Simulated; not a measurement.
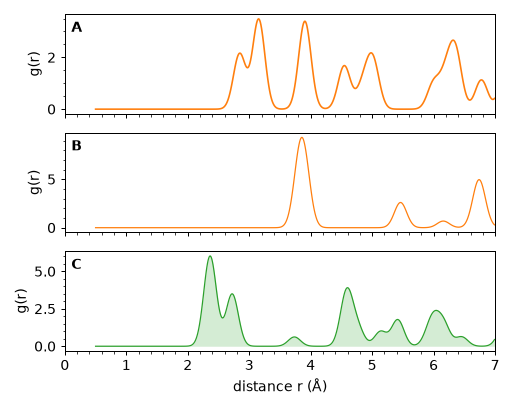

Partial pair correlation functions g(r) computed from the static structure of Th2N3, each distance broadened by a Gaussian of σ = 0.10 Å. It is based on coordinates from a relaxation at fixed volume with DFT r2SCAN, scalar-relativistic, plane waves, PAW.

```
Th N
1.0
     3.91378    0.00000    0.00000
    -1.95689    3.38943    0.00000
     0.00000    0.00000    6.15782
Th N
2 3
Direct
  0.33333 0.66667 0.24950
  0.66667 0.33333 0.75050
  0.00000 0.00000 0.00000
  0.33333 0.66667 0.64163
  0.66667 0.33333 0.35837
```

> Which pair of elements belongs to which panel?

panel A is N–N (first distance 2.85 Å); panel B is Th–Th (first distance 3.81–3.82 Å); panel C is Th–N (first distance 2.36 Å).

> Give the first two coordination shells of each pair (distances closer than 0.12 Å counted as one shell; neighbours averaged over all atoms of the first element).

```json
{"pair": "N–N", "first shell (Å)": "2.85", "neighbours in it": "2 N per N", "second shell (Å)": "3.16", "neighbours in the second": "4"}
{"pair": "Th–Th", "first shell (Å)": "3.81–3.91", "neighbours in it": "12 Th per Th", "second shell (Å)": "5.46–5.47", "neighbours in the second": "6"}
{"pair": "Th–N", "first shell (Å)": "2.36–2.41", "neighbours in it": "4 N per Th", "second shell (Å)": "2.73", "neighbours in the second": "3"}
```

Run time: the r2SCAN fixed-volume relaxation behind this (5 atoms in its input) took 17 s (wall time) on 8 threads (processor not recorded). The program was a development build.
